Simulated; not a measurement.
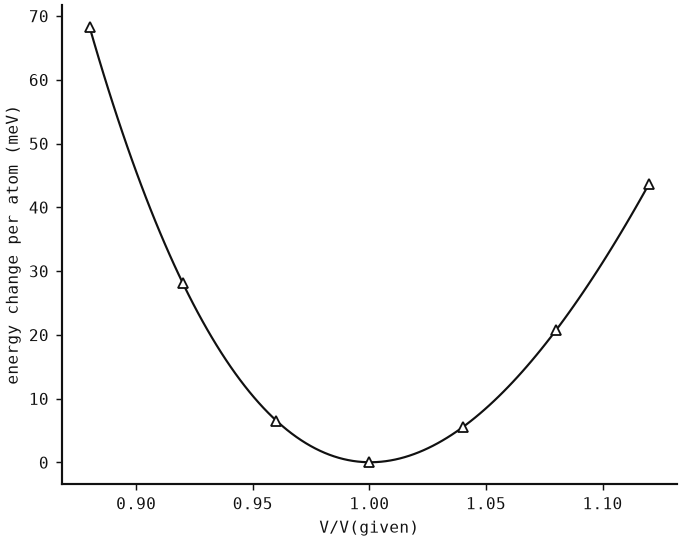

The picture above shows the energy change per atom against V/V(given) for Al, space group Pm-3m (No. 221).

Starting cell:
```xyz
1
Lattice="2.7061 0.0000 0.0000 0.0000 2.7061 0.0000 0.0000 0.0000 2.7061" Properties=species:S:1:pos:R:3 pbc="T T T"
Al    0.0000    0.0000    0.0000
```

Computed with an electronic-structure code: plane-wave DFT, scalar-relativistic PAW made under PBE with cores redone for the functional, no dispersion; the given relaxed cell is scaled uniformly, energy at zero smearing counts from the unscaled cell, pressure at the given Fermi-Dirac smearing is positive in compression. Level: r2SCAN, no spin polarisation.

wave cutoff 500 eV; smearing width 0.1 eV; k mesh 13×13×13.

V(given) is 19.82 Å³/atom.

This calculation gives: equilibrium volume 19.82 Å³/atom and bulk modulus 60.5 GPa.

Now the level changes from r2SCAN to PBE, each curve being scaled from that level's own relaxed cell. The second calculation uses wave cutoff 420 eV. Predict the effect.

The equilibrium volume rises from 19.82 to 20.12 Å³/atom (+1.5 %) and the bulk modulus falls from 60.5 to 57.2 GPa (−5.5 %).

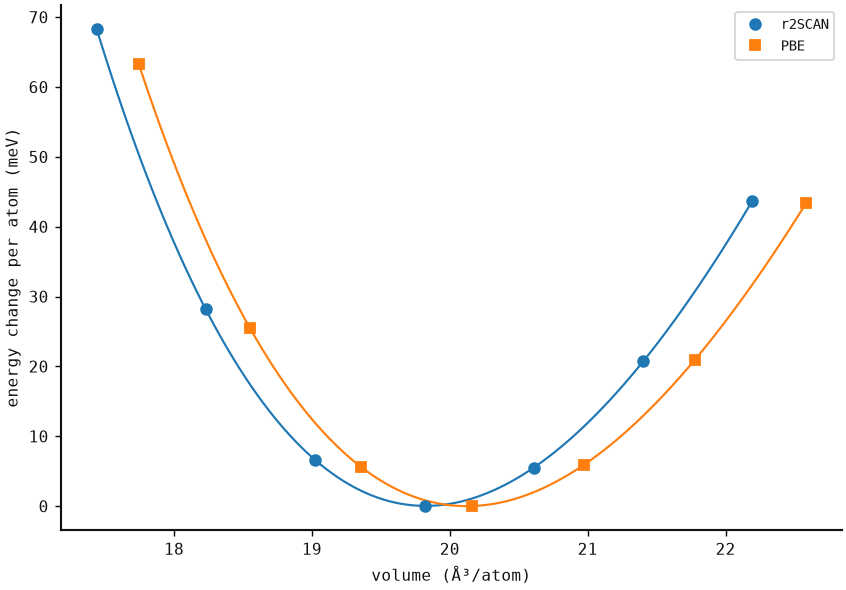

The two results together.

V0 and the bulk modulus come from third-order Birch–Murnaghan fits.

Wall times: PBE equation of state (7 runs), 0.9 to 1.9 s each; r2SCAN equation of state (7 runs), 2.4 to 3.3 s each. They ran on one thread of Intel Xeon Platinum 8259CL (Skylake/Cascade Lake). Launch command: `dft run input.yaml --threads 1 --pin off --max-ram 3584MiB --backend cpu --events-out ev --progress --plain --runs-dir out`. This isn't a like-for-like benchmark. The hosts were shared, and the program was a development build.
